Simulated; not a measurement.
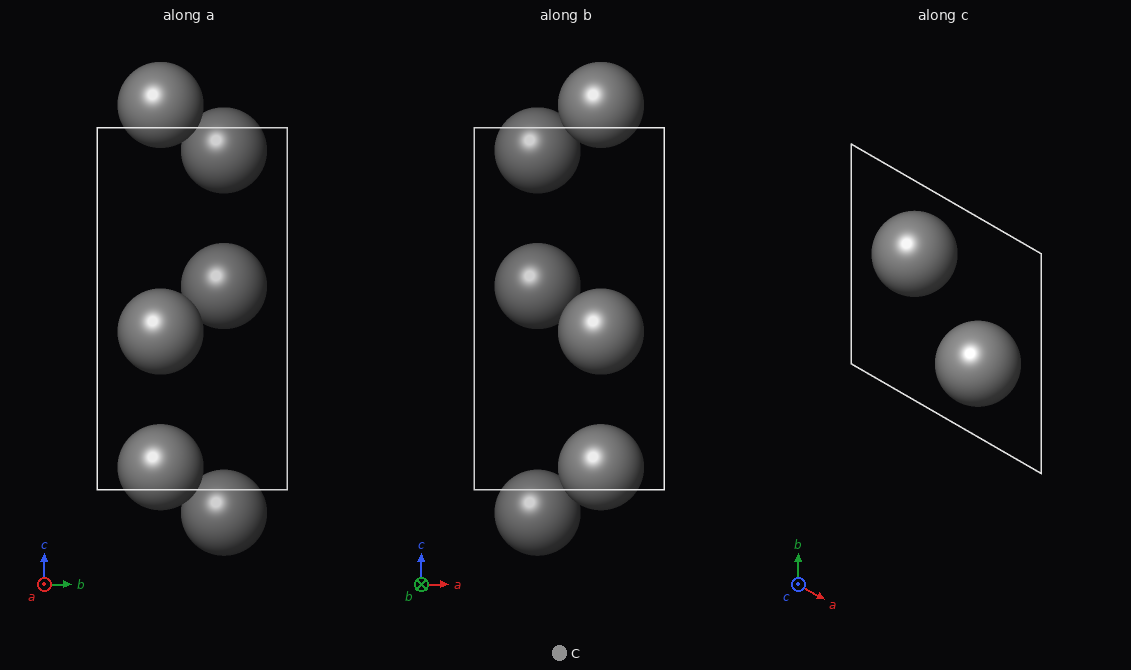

An orthographic spheres-only view of the structure, along the a axis, along the b axis and along the c axis. The lines enclose the conventional unit cell; boundary atoms appear with their images.

Lattice parameters: a = 2.5032 Å, b = 2.5032 Å, c = 4.1272 Å, α = 90.000°, β = 90.000°, γ = 120.000°.

Set out the cell and atoms as a CIF in P1 with every atom of the cell, with free fractional coordinates to two decimals.

Answer.
```cif
data_structure
_symmetry_space_group_name_H-M 'P 1'
_symmetry_Int_Tables_number 1
_cell_length_a 2.5032
_cell_length_b 2.5032
_cell_length_c 4.1272
_cell_angle_alpha 90.000
_cell_angle_beta 90.000
_cell_angle_gamma 120.000
_cell_volume 22.40
loop_
_atom_site_label
_atom_site_type_symbol
_atom_site_fract_x
_atom_site_fract_y
_atom_site_fract_z
_atom_site_occupancy
C1 C 0.3333 0.6667 0.56 1
C2 C 0.6667 0.3333 0.06 1
C3 C 0.3333 0.6667 0.94 1
C4 C 0.6667 0.3333 0.44 1
```

The structure comes from a structure type filled with this element by a generator (whether the element takes this form wasn't checked). The cell was then strained or its atoms displaced on purpose. It was run through an electronic-structure code as a DFT input.

At this level of theory the cell isn't at rest (compressed, at 5 GPa), so its distances can differ from those at equilibrium, the more so the softer the solid.

Timing: the r2SCAN single point behind this (4 atoms in its input) took 2.4 s of wall time on 2 threads of Arm Neoverse V1. The command was `dft run input.yaml --threads 2 --pin off --max-ram 2211MiB --backend cpu --events-out ev --progress --plain --runs-dir out`. The host was shared, and the program was a development build.
